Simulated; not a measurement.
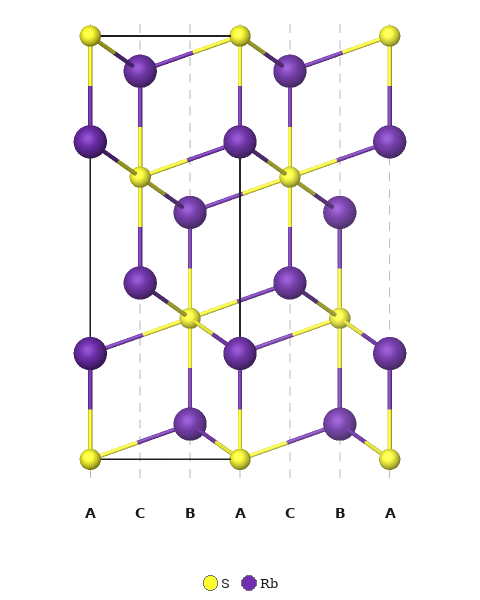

Projection along an edge of the hexagonal mesh, stacking direction [111] upwards. The dashed lines mark the three columns A (0, 0), B (1/3, 2/3) and C (2/3, 1/3). The box is the hexagonal cell of the face-centred cubic lattice. The sequence starts with the first layer at or above the cell's origin.

The compound is Rb₂S, taken as coordinates from a relaxation with DFT, LDA, plane waves, PAW; the starting structure was generated, so it need not be a known form of this composition.

### List the layers of one repeat.

S(A) – Rb(B) – Rb(A) – S(B) – Rb(C) – Rb(B) – S(C) – Rb(A) – Rb(C) (nine layers in 13.04 Å).

### How are the S layers alone stacked?

S layers alone: ABC, the cubic close-packed type.

### Which positions between or in the S layers do the other atoms fill?

Rb: six tetrahedral sites (per hexagonal cell).

Time and hardware: the LDA relaxation behind this (3 atoms in its input) took 5.8 s (wall time) on 2 threads of Intel Xeon Platinum 8375C (Ice Lake). The host was shared, and the program was a development build.
